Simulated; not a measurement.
## WSe2: single-point calculation (part 1 of 2)

- system: WSe2 (P-3m1, 3 atoms in the cell)
- method: DFT, HSE06, plane waves, PAW, no spin polarisation (unnamed code)

The structure was built on a prototype by a generator. The geometry comes from this level: r2scan-rvv10. Figures and captions count atoms from 1; the log counts them from 0 in places.

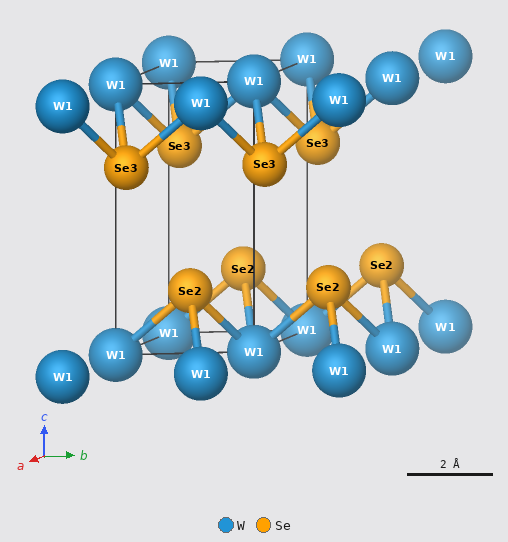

Fig. 1: The structure (ball-and-stick view of the cell of the calculation, repeated 2 × 2 × 1, seen slightly off an axis; atoms are numbered from 1 in the order of the input). Near neighbours in the crystal (not all of them lie inside the picture): W has 6 Se at 2.54 Å; Se has 3 W at 2.54 Å.

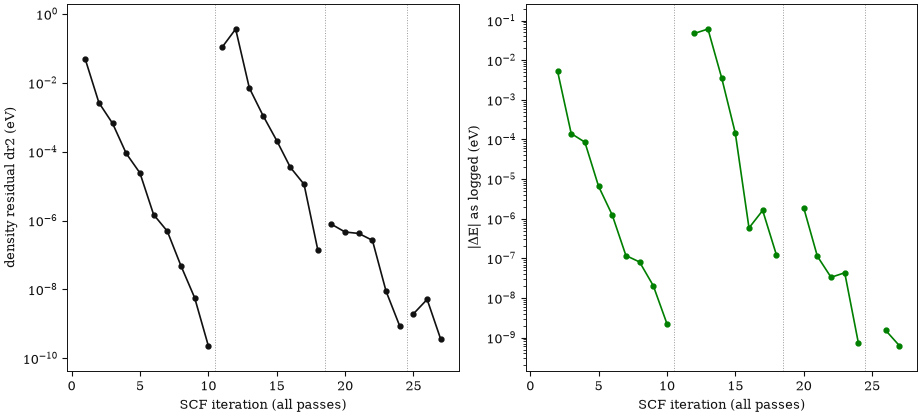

Fig. 2: Convergence of the self-consistent field: density residual dr2 and size of the energy change against the SCF iteration. The run starts with a semilocal functional; after that each stretch between dotted lines is one SCF of the hybrid functional between two exact rebuilds of the exchange operator by the outer loop. Early passes are stopped at a loose threshold. The passes take 10, 8, 6 and 3 iterations.

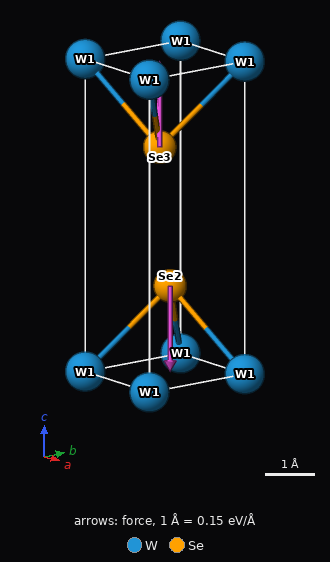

Fig. 3: Forces on the atoms as pink arrows (ball-and-stick view of the cell of the calculation, seen slightly off an axis; atoms are numbered from 1 in the order of the input). The largest act on Se2, Se3 (0.27 eV/Å). The geometry is not a stationary point of this energy.

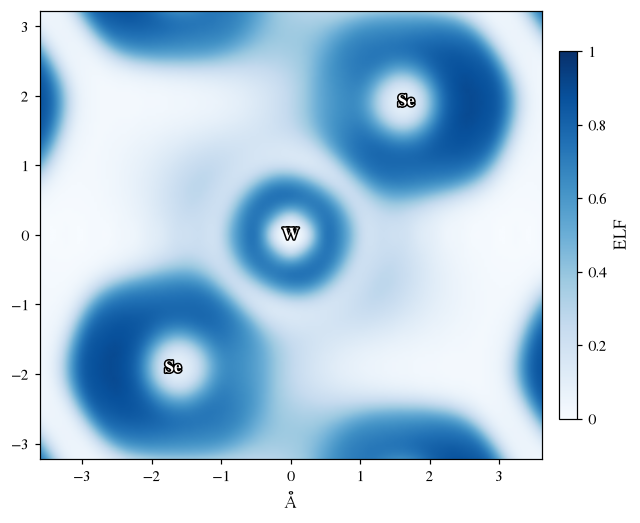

Fig. 4: Electron localisation function on the (110) plane of the conventional cell. The section cuts through W and Se sites. W–Se (2.54 Å): the ELF is about 0.45 at the midpoint. The strong features right at W lie inside the PAW spheres (semicore, d or f shells) and say nothing about bonding. The plotted fields are those of the smooth pseudo-waves, so they aren't physical inside the PAW spheres.

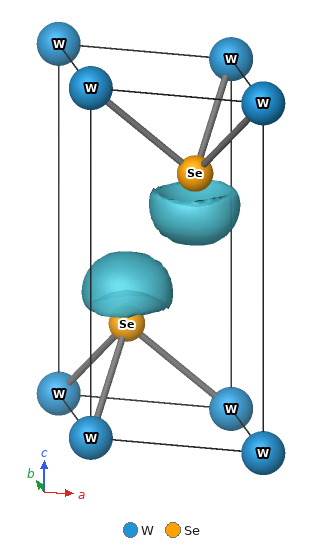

Fig. 5: Isosurface of the electron localisation function at 0.8 (cyan), seen slightly off an axis. Only the valence region is drawn (cores and ρ < 0.01 e/Å³ removed). Sticks mark near contacts. The outline is the cell set on symmetry axes. Values along some short contacts: W–Se (2.54 Å): the ELF is about 0.45 at the midpoint.

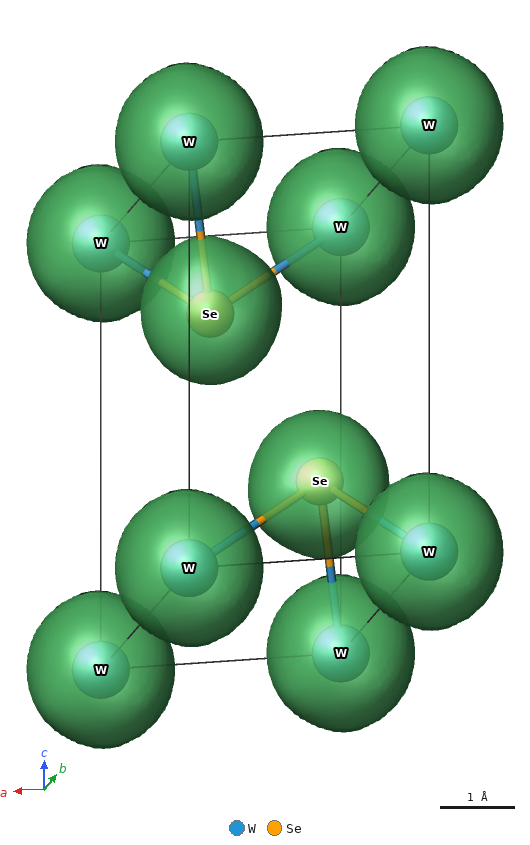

Fig. 6: Isosurface of the valence charge density (pseudo) at 0.6 e/Å³ (green), seen at an oblique angle. Sticks mark near contacts. The outline is the cell set on symmetry axes. At this value the density breaks into separate islands; it holds about 75 % of the electrons treated as valence (semicore included). It is pinched off along the W–Se (2.54 Å) contacts. On the grid the lowest density along these lines, outside the cores, is 0.52 e/Å³ (W–Se, 2.54 Å).

These pictures come from the run below.

**Input file**
```yaml
crystal:
  lattice:
    - [3.3153441817, 0.0, 0.0]
    - [-1.6576720909, 2.8711722836, 0.0]
    - [0.0, 0.0, 6.5191987047]
  atoms:
    - { symbol: W, position: [0.0, 0.0, 0.0] }
    - { symbol: Se, position: [0.3333333333, 0.6666666667, 0.2571683813] }
    - { symbol: Se, position: [0.6666666667, 0.3333333333, 0.7428316187] }
kpoints:
  mp_grid: { grid: [6, 6, 2] }
hamiltonian:
  xc: hse06
scf:
  occupations: { method: fermi_dirac, width: 0.02 }
  n_extra_bands: 4
output:
  forces: true
  stress: true
  eigenvalues: true
  write_density: true
  write_potential: true
  elf: true
  volumetric_format: npy
```

Command:
```bash
dft run input.yaml --threads 4 --pin off --max-ram 3686MiB --backend cpu --events-out ev --progress --plain --runs-dir out
```

**The program's output**
```
Warning: output.stress: scf.convergence.dr2_threshold = 1e-7 eV (the SCF's general default) is looser than the 3e-10 eV advised for a printed stress (1e-10 eV for each atom of the cell: 3). What an SCF threshold leaves in a stress goes as its square root, and in the free energy as the threshold itself, and one threshold admits the most on a small cell: of the crystals measured, under no hybrid functional and no lock of the moments, on runs that ended without the residual-converged pass, on stresses that held no estimate of that error, the worst erred by over 100 MPa in a component at 1e-7 eV an atom and by under 5 at 1e-10. Set scf.convergence.dr2_threshold to 3e-10 eV or tighter. The threshold is an SCF's pass mark: one that does not reach it within its budget of iterations ends unconverged, or closes short of it on a stop that the run arms, and scf.convergence.dr2_threshold's page says what that costs each kind of run
Warning: output.stress: scf.exx.energy_threshold = 1e-6 eV is looser than the 3e-8 eV advised for a stress under a hybrid functional (1e-8 eV for each atom of the cell: 3). Every SCF of the exchange loop can meet its threshold on dr2 while the loop round them stops early: no threshold on dr2 bounds what that leaves in the stress. Set scf.exx.energy_threshold to 3e-8 eV or tighter. The threshold is the loop's pass mark: a loop that does not reach it within its budget of cycles ends unconverged, and scf.exx.energy_threshold's page has the law
scf.n_extra_bands = 4 over 23 filled bands (N_el = 46.0): the run solves 27 bands
Engine: dft, x86_64-unknown-linux-gnu
Pseudopotentials: kind: paw
Pseudopotential: W, paw, valence charge 14, recommended cutoff 420 eV (normal), W.paw
Pseudopotential: Se, paw, valence charge 16, recommended cutoff 420 eV (normal), Se.paw
Functional definition: HSE06
  parameter a = 0.25
  parameter omega = 0.11/bohr
  exchange = pbe_x - a*pbe_x_sr(omega) + a*exact_x_sr(omega)
  correlation = pbe_c
Crystal: 3 atoms, lattice volume = 62.056 Å³
Basis set: ecut = 420 eV, 1257 PW (Γ), exchange–correlation on 48×48×90 points (8 copies of the dense FFT grid, shifted against one another)
Bands: 27, of which v1, the nominal top of the filled ones, is band 23 counted from 1 (22 counted from 0)
Symmetry: 12 space group operations
Space group: P-3m1 (ITA 164), of the structure as read, at distance tolerance 4.0e-5 Å
k-points: 14 of 72
Non-local potential: W, projectors of the file, l = 0: 3, l = 1: 2, l = 2: 2, l = 3: 1
Non-local potential: Se, projectors of the file, l = 0: 2, l = 1: 2, l = 2: 3, l = 3: 1
PAW form: soft (Blöchl's): semilocal exchange-correlation on the pseudo side does not see the compensation charge
PAW frozen core: W, regenerated for the run's functional, and the local potential with it (the file was generated under x = pbe(κ = 0.804, μ = 0.2195149727645171), c = pbe(β = 0.06672455060314922))
PAW frozen core: Se, regenerated for the run's functional, and the local potential with it (the file was generated under x = pbe(κ = 0.804, μ = 0.2195149727645171), c = pbe(β = 0.06672455060314922))
PAW one-centre angular grid: W, 590 points (default); XC on 64 Gauss nodes
PAW one-centre angular grid: Se, 590 points (default); XC on 64 Gauss nodes
Initial density: superposition of atomic densities (neutral atoms: chi_scale 0, normalization atom), corrected by the library's trained network
Initial wavefunctions: pseudopotential atomic-orbital guess
Functional: x = pbe(κ = 0.804, μ = 0.2195149727645171), c = pbe(β = 0.06672455060314922), warm-up for x = pbe(κ = 0.804, μ = 0.2195149727645171) + 0.25 (exact − pbe) at short range (hse, ω = 0.20786987370883472 Å⁻¹), c = pbe(β = 0.06672455060314922); HSE06 as pw.x's `hse` composes it (authors' and Libxc's form: `xc: wpbeh`)
SCF iter   1: F=—  HF=-21323.860930 eV  |F-HF|=—  |Δ(HF+E_count)|=         —  Δρ=6.18e-3  dr2=4.90e-2  ethr=1.77e-3  ⟨swp⟩=5.3  Hψ=1406  notcnv=0
preconditioner: auto → Kerker (q_TF=auto, 2.595 Å⁻¹)  [metal: Δε(μ)=0.036 eV  Ē_g=8.203 eV  σ=0.020 eV  W_gap=0.40  n_scr=22 (ndim 8)  ℏωp=20.0 eV  f_vac=0.047  D(μ)=2.52/eV (n_scr^D=22)]
iter 2 solved again at ethr=5.93e-6 eV; its pass at ethr=1.06e-4 eV (dr2=2.73e-3 eV) is discarded
SCF iter   2: F=—  HF=-21323.855608 eV  |F-HF|=—  |Δ(HF+E_count)|=   5.32e-3  Δρ=2.24e-3  dr2=2.65e-3  ethr=5.93e-6  ⟨swp⟩=3.3  Hψ=1614  notcnv=0  defer=3
SCF iter   3: F=—  HF=-21323.855750 eV  |F-HF|=—  |Δ(HF+E_count)|=   1.41e-4  Δρ=1.08e-3  dr2=6.63e-4  ethr=5.77e-6  ⟨swp⟩=2.6  Hψ=759  notcnv=0
SCF iter   4: F=—  HF=-21323.855835 eV  |F-HF|=—  |Δ(HF+E_count)|=   8.54e-5  Δρ=2.99e-4  dr2=8.87e-5  ethr=1.44e-6  ⟨swp⟩=3.0  Hψ=758  notcnv=0
SCF iter   5: F=—  HF=-21323.855828 eV  |F-HF|=—  |Δ(HF+E_count)|=   6.59e-6  Δρ=1.41e-4  dr2=2.41e-5  ethr=1.93e-7  ⟨swp⟩=4.0  Hψ=1084  notcnv=0
SCF iter   6: F=—  HF=-21323.855830 eV  |F-HF|=—  |Δ(HF+E_count)|=   1.24e-6  Δρ=3.53e-5  dr2=1.49e-6  ethr=5.24e-8  ⟨swp⟩=3.0  Hψ=769  notcnv=0
SCF iter   7: F=—  HF=-21323.855830 eV  |F-HF|=—  |Δ(HF+E_count)|=   1.18e-7  Δρ=1.66e-5  dr2=4.91e-7  ethr=3.24e-9  ⟨swp⟩=3.0  Hψ=815  notcnv=0
SCF iter   8: F=—  HF=-21323.855830 eV  |F-HF|=—  |Δ(HF+E_count)|=   8.10e-8  Δρ=5.07e-6  dr2=4.84e-8  ethr=1.07e-9  ⟨swp⟩=3.0  Hψ=804  notcnv=0
SCF iter   9: F=—  HF=-21323.855830 eV  |F-HF|=—  |Δ(HF+E_count)|=   2.05e-8  Δρ=2.35e-6  dr2=5.73e-9  ethr=1.05e-10  ⟨swp⟩=3.9  Hψ=942  notcnv=0
SCF iter  10: F=-21323.855830 eV  HF=-21323.855830 eV  |F-HF|=2.44e-10  |Δ(HF+E_count)|=   2.25e-9  Δρ=5.50e-7  dr2=2.31e-10  ethr=1.25e-11  ⟨swp⟩=3.9  Hψ=961  notcnv=0
SCF 1 converged in 10 iterations: F = -21323.855830 eV  dr2 = 2.31e-10
  greatest PAW one-centre occupation: 1.000 electrons in one spin orbital (limit 2), on the Se atom at site 2 (counted from 0), in its partial waves of l = 2
Initial density: handed on by an earlier stage of this run
Initial wavefunctions: those handed on with the density
Functional: x = pbe(κ = 0.804, μ = 0.2195149727645171) + 0.25 (exact − pbe) at short range (hse, ω = 0.20786987370883472 Å⁻¹), c = pbe(β = 0.06672455060314922); HSE06 as pw.x's `hse` composes it (authors' and Libxc's form: `xc: wpbeh`)
Exchange kernel: α = 0.2500, screened, ω = 0.2079 Å⁻¹, Wigner–Seitz truncation, v(0) = 1029.9847 eV·Å³, q-mesh 6×6×2, nearest image of the exchange supercell L = 13.04 Å, pair-density grid 18×18×30, without the augmentation charges, whose exchange is taken in its separable form by FFT convolution over the k-point mesh (sized by the pseudopotential files, 20×20×45 at the most), smooth part of the exact exchange by density-matrix convolution
Frozen-core exchange: fock
iter 1 solved again at ethr=2.11e-4 eV; its pass at ethr=1.00e-1 eV (dr2=9.71e-2 eV) is discarded
```

The HSE06 single point behind this (3 atoms in its input) took 80 s (wall time) on 4 threads (processor not recorded). The unnamed code was a development build.
